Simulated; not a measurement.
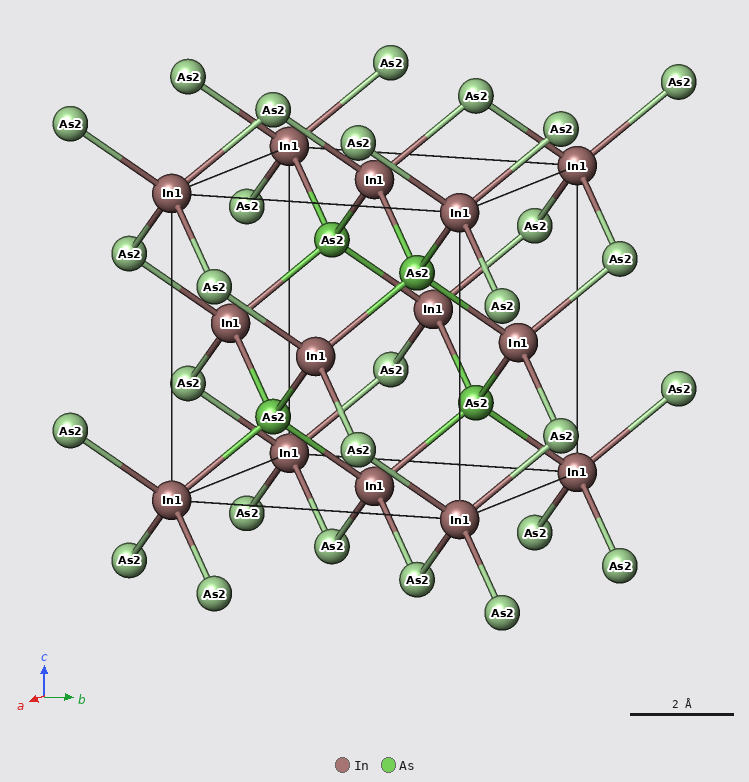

Figure 1. The structure as given in the input (ball-and-stick view of the cell 4 times as large as that of the calculation, set on its symmetry axes, seen slightly off an axis; neighbours outside the cell are drawn fainter; atoms are numbered from 1 in the order of the input).

# Two runs on InAs

System: InAs (2 atoms in the cell).
Method of the first run: DFT HSE06, scalar-relativistic, plane waves, PAW, no spin polarisation.

The structure was built on a prototype by a generator; it need not be a known phase. Text and figures count atoms from 1; the logs count them from 0 in places.

## Input file, the first run
```yaml
crystal:
  lattice:
    - [0.0, 3.0438898052, 3.0438898052]
    - [3.0438898052, 0.0, 3.0438898052]
    - [3.0438898052, 3.0438898052, 0.0]
  atoms:
    - { symbol: In, position: [0.0, 0.0, 0.0] }
    - { symbol: As, position: [0.25, 0.25, 0.25] }
basis:
  ecutwfc: 420
kpoints:
  mp_grid: { grid: [4, 4, 4] }
  band_path:
    path:
      - [0.0, 0.0, 0.0]
      - [-0.5, -0.5, 0.0]
      - [-0.375, -0.375, 0.25]
      - [-0.375, 0.0, 0.375]
      - [0.0, 0.0, 0.5]
      - [-0.5, -0.25, 0.25]
    npoints: 1
hamiltonian:
  xc: hse06
scf:
  occupations: { method: gaussian, width: 0.1 }
  n_extra_bands: 4
output:
  eigenvalues: true
```

Command:
```bash
dft run input.yaml --threads 2 --pin off --max-ram 5120MiB --backend cpu --events-out ev --progress --plain --runs-dir out
```

Hardware: 2 threads of Intel Xeon (Granite Rapids), 64 GiB of memory available, shared host.

## Output, shortened to warnings, some set-up lines, iterations and results (the first run)
```
Basis set: ecut = 420 eV, 1067 PW (Γ)
Symmetry: 24 space group operations
k-points: 8 of 64 (time reversal used)
Initial density: superposition of atomic densities (neutral atoms: chi_scale 0, normalization atom), corrected by the library's trained network
[...]
SCF iter   1: F=—  HF=-10454.316694 eV  |F-HF|=—  |Δ(HF+E_count)|=         —  Δρ=1.46e-3  dr2=2.23e-3  ethr=1.77e-3  ⟨swp⟩=6.4  Hψ=582  notcnv=0
SCF iter   2: F=—  HF=-10454.316388 eV  |F-HF|=—  |Δ(HF+E_count)|=   3.06e-4  Δρ=4.13e-4  dr2=1.63e-4  ethr=5.83e-7  ⟨swp⟩=2.2  Hψ=691  notcnv=0
SCF iter   3: F=—  HF=-10454.316347 eV  |F-HF|=—  |Δ(HF+E_count)|=   4.07e-5  Δρ=1.52e-4  dr2=1.07e-5  ethr=5.81e-7  ⟨swp⟩=3.8  Hψ=346  notcnv=0
SCF iter   4: F=—  HF=-10454.316374 eV  |F-HF|=—  |Δ(HF+E_count)|=   2.69e-5  Δρ=2.27e-5  dr2=2.99e-7  ethr=3.82e-8  ⟨swp⟩=3.1  Hψ=321  notcnv=0
SCF iter   5: F=—  HF=-10454.316375 eV  |F-HF|=—  |Δ(HF+E_count)|=   4.34e-7  Δρ=8.79e-6  dr2=2.68e-8  ethr=1.07e-9  ⟨swp⟩=4.0  Hψ=353  notcnv=0
[... 7 lines ...]
SCF 2 stopped early in 4 iterations: F = -10459.544809 eV  dr2 = 1.19e-5
SCF iter   1: F=—  HF=-10459.545035 eV  |F-HF|=—  |Δ(HF+E_count)|=         —  Δρ=6.04e-5  dr2=1.29e-6  ethr=1.92e-6  ⟨swp⟩=5.2  Hψ=363  notcnv=0
SCF iter   2: F=—  HF=-10459.545036 eV  |F-HF|=—  |Δ(HF+E_count)|=   9.53e-7  Δρ=3.86e-5  dr2=4.89e-7  ethr=4.30e-9  ⟨swp⟩=4.6  Hψ=489  notcnv=0
SCF iter   3: F=-10459.545036 eV  HF=-10459.545036 eV  |F-HF|=1.17e-9  |Δ(HF+E_count)|=   5.88e-8  Δρ=9.68e-6  dr2=2.71e-8  ethr=8.56e-11  ⟨swp⟩=4.4  Hψ=629  notcnv=0  defer=2
SCF 3 converged in 3 iterations: F = -10459.545036 eV  dr2 = 2.71e-8
hybrid outer 2: dexx = +9.668e-7 eV, tail = 8.12e-8 eV, Δε = 9.19e-3 eV (about 5.22e-4 eV left of the loop's levels)
NSCF: frozen V_eff on 6 k-points
hybrid SCF converged: 2 outer / 7 inner (+7 warm-up), last move |dexx| = 9.67e-7 eV, tail = 8.12e-8 eV
Stability not checked: this state was not tested for a lower state beside it, because the functional holds exact exchange (a hybrid, or Hartree-Fock), whose exchange loop this test does not read (fock_operator; see scf.lower_state_search)
Free energy (F): -10459.545036 eV
Frozen-core exchange: fock
Harris-Foulkes:  -10459.545036 eV  (|F-HF|=1.17e-9)
Internal energy: -10459.545022 eV  (E = F + TS)
E sigma→0 (E₀):  -10459.545029 eV
Entropy (-TS):   -0.000014 eV (-0.007 meV/atom)
Fermi energy:    7.451454 eV
--- Per-component energies (eV) ---
  E_band       = -383.483591
  E_kinetic    = 346.236148
  E_local      = -3305.206159  (includes V_loc(G=0)·N_el)
  E_nonlocal   = -303.401111
  E_hartree    = 1599.930215
  E_xc         = -234.476579
  E_vxc        = -142.512700  (∫ρ·V_xc dr)
  E_exx        = -93.595094  (= α·E_x^exact, valence–valence)
  E_paw        = -5962.484242  (= ΣΔE_a)
  E_vpaw       = 8.732128  (= ΣTr[D̂ρ^β])
  E_aug_tail   = 0.000035  (compensation charges beyond the density's cutoff)
  E_ewald      = -2506.299220
  E_core_change = -0.249015  (= ΣΔE_core)
  E_smearing   = -0.000014  (= −TS)
  E_closure    = 0.000000  (closes the sum)
  Σ components = -10459.545036   (vs F -10459.545036, Δ=0.00e0)
```

For the second run the input was changed thus:
```diff
-  xc: hse06
+  xc: pbesol
+  forces: true
+  stress: true
```

What does this change do to the results?

The total energies belong to different methods, so their difference says nothing on which is more stable or more accurate. The gap of 0.46 eV on the mesh closes. The functional changes from HSE06 to PBEsol. Exact exchange removes part of the self-interaction error of semilocal functionals, which pushes filled and empty levels apart. The SCF takes 6 iterations against 14.

## Output, shortened to warnings, some set-up lines, iterations and results (the second run)
```
Basis set: ecut = 420 eV, 1067 PW (Γ), exchange–correlation on 60×60×60 points (8 copies of the dense FFT grid, shifted against one another)
Symmetry: 24 space group operations
k-points: 8 of 64 (time reversal used)
Initial density: superposition of atomic densities (neutral atoms: chi_scale 0, normalization atom), corrected by the library's trained network
[...]
SCF iter   1: F=—  HF=-10338.695397 eV  |F-HF|=—  |Δ(HF+E_count)|=         —  Δρ=3.14e-3  dr2=7.82e-3  ethr=1.77e-3  ⟨swp⟩=5.5  Hψ=694  notcnv=0
SCF iter   2: F=—  HF=-10338.691220 eV  |F-HF|=—  |Δ(HF+E_count)|=   4.18e-3  Δρ=1.05e-3  dr2=4.24e-4  ethr=2.79e-5  ⟨swp⟩=2.2  Hψ=261  notcnv=0
SCF iter   3: F=—  HF=-10338.691165 eV  |F-HF|=—  |Δ(HF+E_count)|=   5.49e-5  Δρ=3.22e-4  dr2=5.37e-5  ethr=1.51e-6  ⟨swp⟩=2.4  Hψ=243  notcnv=0
SCF iter   4: F=—  HF=-10338.691176 eV  |F-HF|=—  |Δ(HF+E_count)|=   1.09e-5  Δρ=1.52e-4  dr2=6.70e-6  ethr=1.92e-7  ⟨swp⟩=2.2  Hψ=190  notcnv=0
SCF iter   5: F=-10338.691182 eV  HF=-10338.691182 eV  |F-HF|=3.78e-8  |Δ(HF+E_count)|=   6.84e-6  Δρ=1.48e-5  dr2=9.00e-8  ethr=2.39e-8  ⟨swp⟩=2.4  Hψ=196  notcnv=0
SCF iter   6: F=-10338.691182 eV  HF=-10338.691182 eV  |F-HF|=6.31e-9  |Δ(HF+E_count)|=   6.64e-9  Δρ=2.90e-6  dr2=3.39e-9  ethr=3.21e-10  ⟨swp⟩=2.6  Hψ=555  notcnv=0
SCF 1 converged in 6 iterations: F = -10338.691182 eV  dr2 = 3.39e-9
NSCF: frozen V_eff on 6 k-points
SCF converged after 6 iterations
Free energy (F): -10338.691182 eV
Harris-Foulkes:  -10338.691182 eV  (|F-HF|=6.31e-9)
Internal energy: -10338.688772 eV  (E = F + TS)
E sigma→0 (E₀):  -10338.689977 eV
Entropy (-TS):   -0.002410 eV (-1.205 meV/atom)
Fermi energy:    7.514735 eV
--- Per-component energies (eV) ---
  E_band       = -320.744425
  E_kinetic    = 347.125602
  E_local      = -3306.281485  (includes V_loc(G=0)·N_el)
  E_nonlocal   = -299.704075
  E_hartree    = 1594.970606
  E_xc         = -291.848610
  E_vxc        = -178.781720  (∫ρ·V_xc dr)
  E_paw        = -5877.853955  (= ΣΔE_a)
  E_vpaw       = -73.040885  (= ΣTr[D̂ρ^β])
  E_aug_tail   = 0.000034  (compensation charges beyond the density's cutoff)
  E_ewald      = -2506.299220
  E_core_change = 1.202331  (= ΣΔE_core)
  E_smearing   = -0.002410  (= −TS)
  E_closure    = -0.000000  (closes the sum)
  Σ components = -10338.691182   (vs F -10338.691182, Δ=0.00e0)
--- Forces (eV/Å), atoms counted from 1 ---
  atom   1  In     0.00000000    -0.00000000    -0.00000000
  atom   2  As    -0.00000000     0.00000000    -0.00000000
  max |Σ_I F_I| component: 3.05e-16 eV/Å
--- Stress (GPa, compression-positive) ---
        0.522072      -0.000000      -0.000000
       -0.000000       0.522072       0.000000
        0.000000       0.000000       0.522072
  P = ⅓ Tr σ = 0.5221 GPa (5.221 kbar)
```

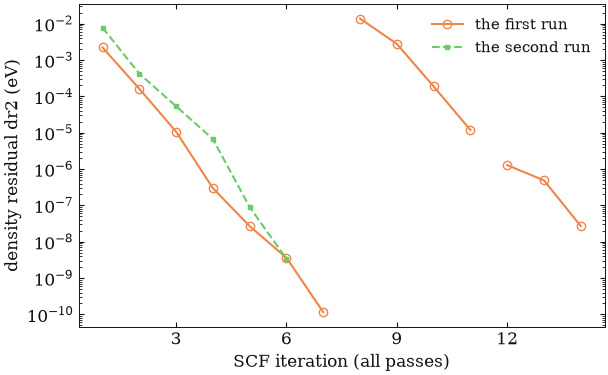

Figure 2. Convergence of the two runs: density residual dr2 against the SCF iteration. A break in a curve parts two SCF passes. The first run takes 14 iterations in all, and the second run takes 6.

## The two runs side by side

| quantity | the first run | the second run |
| --- | --- | --- |
| outcome | converged | converged |
| free energy per atom (eV) | −5229.7725 | −5169.3456 |
| energy per atom, smearing taken to zero (eV) | −5229.7725 | −5169.3450 |
| gap on the mesh (eV) | 0.46 | 0.00 |
| SCF iterations | 14 | 6 |
| irreducible k-points | 8 | 8 |
| plane waves at Γ | 1067 | 1067 |
| pressure (GPa) | – | 0.52 |
| largest force (eV/Å) | – | 0.000 |
| wall time (shared host) | 13 s | 0.62 s |
